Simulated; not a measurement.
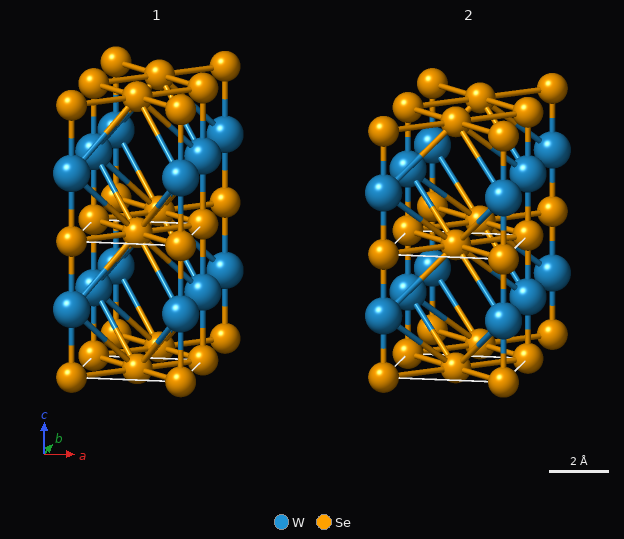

Two geometries of a crystal of WSe2 (a generated structure, set up in P4/mmm) (coarse preliminary run), drawn at one scale. One is the start of a relaxation, the other its converged end. A ball-and-stick model of the cell of the calculation, repeated 1 × 2 × 2 with one cell outlined, seen slightly off an axis.

All numbers below come from DFT PBE, scalar-relativistic, plane waves, PAW. Settings: plane-wave cutoff 420 eV; k-point mesh 4 × 4 × 4; occupations gaussian; smearing width 0.1 eV; no spin polarisation; cell and atoms relaxed; force threshold 0.04 eV/Å; at most 70 steps.

Question: Which geometry has the lower energy?

Answer: Structure 1 is the relaxed one. No atom moves by more than 0.005 Å relative to the cell. The volume changes by −8.6 %, with a = b 4.206 → 3.825 Å (−9.1 %), c 4.315 → 4.771 Å (+10.6 %). Some distances before and after: Se–Se 2.974 → 2.705 Å, Se–W 2.158 → 2.386 Å, Se–W 3.674 → 3.606 Å. The space group stays P4/mmm (No. 123). The energy falls by 368 meV per atom in 5 accepted moves (6 points after the start). All forces vanish by symmetry, so only the cell relaxes. Pressure: 11.68 GPa at the start and −0.10 GPa at the end. At 1 point the geometry stayed and the basis and grid were re-selected for the new cell (energy shift of 0.1 meV per atom at most each time). Cost: 12 s on 1 thread of AMD EPYC 7R43 64-Core Processor (Zen 3) (shared host), peak memory 0.42 GiB.

Limits of the set-up: the k-point mesh may be coarse for a cell with partly filled bands.
